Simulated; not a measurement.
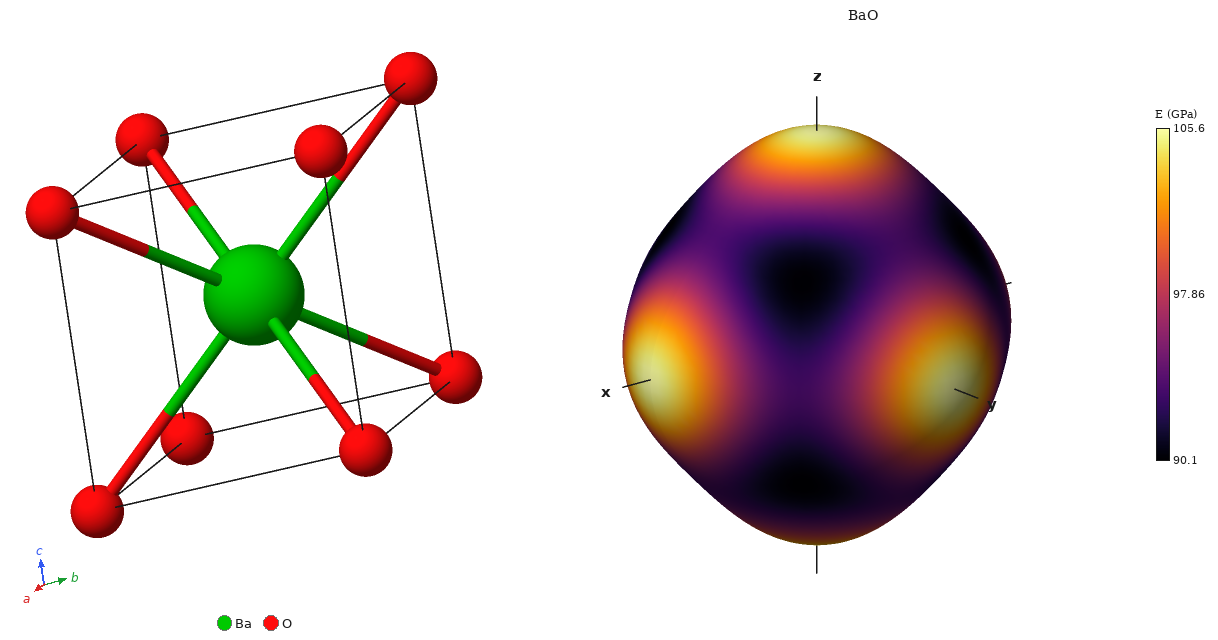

Young's modulus as a surface whose radius and colour give its value in each direction for BaO, space group Fm-3m (No. 225) (cell built by us, not taken from a database). The cell is drawn beside the plot.

Over all directions E runs from 90 to 106 GPa, a ratio of 1.17. E is 106 GPa along x, y and z alike, and 90 GPa along the body diagonal x + y + z. The Hill averages are K = 76 GPa and G = 37 GPa, Poisson's ratio 0.29; K/G = 2.04.

Method: plane-wave density functional theory, PAW datasets, Gaussian smearing 0.05 eV: elastic constants from the stress of strained cells with relaxed atoms, Voigt order in the Cartesian frame of the cell vectors, engineering shear strains. Level: r2SCAN, no spin polarisation.

```tsv
setting	value
PAW set	soft_2
wave cutoff	500 eV
k mesh	8×8×8
```

Structure:
```yaml
crystal:
  lattice:
    - [0.00000, 2.77199, 2.77199]
    - [2.77199, 0.00000, 2.77199]
    - [2.77199, 2.77199, 0.00000]
  atoms:
    - { symbol: Ba, position: [0.50000, 0.50000, 0.50000] }
    - { symbol: O, position: [0.00000, 0.00000, 0.00000] }
```

Input file:
```
crystal:
  lattice:
    - [0.0, 2.7719946919, 2.7719946919]
    - [2.7719946919, 0.0, 2.7719946919]
    - [2.7719946919, 2.7719946919, 0.0]
  atoms:
    - { symbol: Ba, position: [0.5, 0.5, 0.5] }
    - { symbol: O, position: [0.0, 0.0, 0.0] }
basis:
  ecutwfc: 500
  ecutrho_ratio: 4
kpoints:
  mp_grid: { grid: [8, 8, 8] }
hamiltonian:
  xc: r2scan
scf:
  occupations: { method: gaussian, width: 0.05 }
output:
  forces: true
  stress: true
  eigenvalues: true
elastic:
  mode: relaxed_ion
  stencil: two_point
```

Command:
```bash
dft run input.yaml --threads 2 --pin off --max-ram 2662MiB --backend cpu --events-out ev --progress --plain --runs-dir out
```
